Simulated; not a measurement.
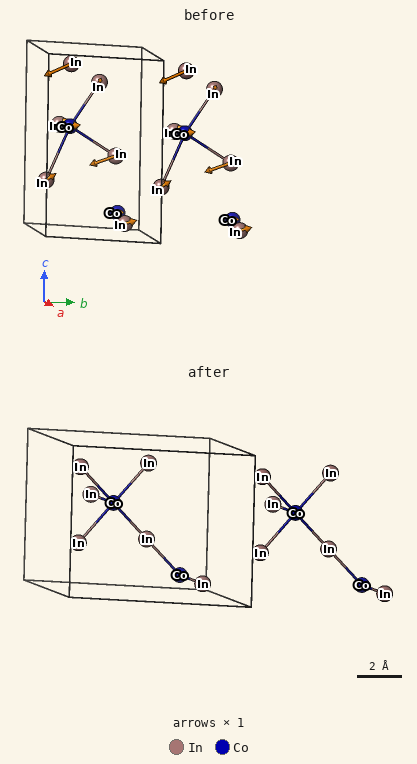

The structure of solid In₃Co (a generated structure, set up in P1) (coarse preliminary run) before (top) and after (bottom) a relaxation, at one scale. The orange arrows give the displacements (the part carried along by the change of the cell is left out), at their true length.

Style: ball-and-stick. Shown: the cell of the calculation, repeated 1 × 2 × 1 with one cell outlined, slightly off an axis.

Level of theory: DFT PBE, scalar-relativistic, plane waves, PAW. Settings: plane-wave cutoff 420 eV; k-point mesh 6 × 4 × 4; occupations gaussian; smearing width 0.2 eV; no spin polarisation; cell and atoms relaxed; force threshold 0.025 eV/Å; at most 60 steps.

Q: What changed between the two?

A: The run was cut off at its time limit before the relaxation converged, so the last structure is only a point on the way. The atom that moves furthest relative to the cell is an In atom (1.52 Å roughly along [−1 −1 −1]). Largest moves by element: In 1.52 Å, Co 0.56 Å. The drawn cell changes as follows: a 4.955 → 4.951 Å (−0.1 %), b 5.365 → 8.476 Å (+58.0 %), c 8.565 → 7.050 Å (−17.7 %), α 90.4° → 90.0°, β 85.3° → 90.0°, γ 67.9° → 55.3°; the volume changes by +15.8 %. Among the contacts that change: Co–In 3.674 → 2.479 Å, Co–In 3.319 → 2.479 Å, Co–In 2.101 → 2.479 Å, Co–In 2.784 → 2.479 Å. New near contacts form, among them: Co–In (3.32 → 2.48 Å), Co–In (3.67 → 2.48 Å). Bond angles that change, for instance: In–Co–In 68.4° → 89.5°, In–Co–In 70.3° → 89.4°, In–Co–In 108.7° → 90.9°. Within 0.06 Å the space group is P1 at the start and R-3m at the end; at a tighter tolerance it can be lower. After 23 accepted moves (28 points after the start) the energy has fallen by 435 meV per atom. Largest force component: 5.6 eV/Å at the start, 0.029 eV/Å at the end. Pressure: 4.25 GPa at the start and −0.06 GPa at the end. The line search rejected the trial steps at points 6, 9, 14 of the run, counted from 0. The SCF was repeated twice at an unchanged geometry on a basis and grid sized afresh for the cell, which shifted the energy by 17.4 meV per atom at most. Cost: 9.7 min on 4 threads of Intel(R) Xeon(R) Platinum 8259CL CPU @ 2.50GHz (Skylake/Cascade Lake), on a shared host, peak memory 1.2 GiB.

Limits of the set-up: an element that often carries a moment was run without spin polarisation.
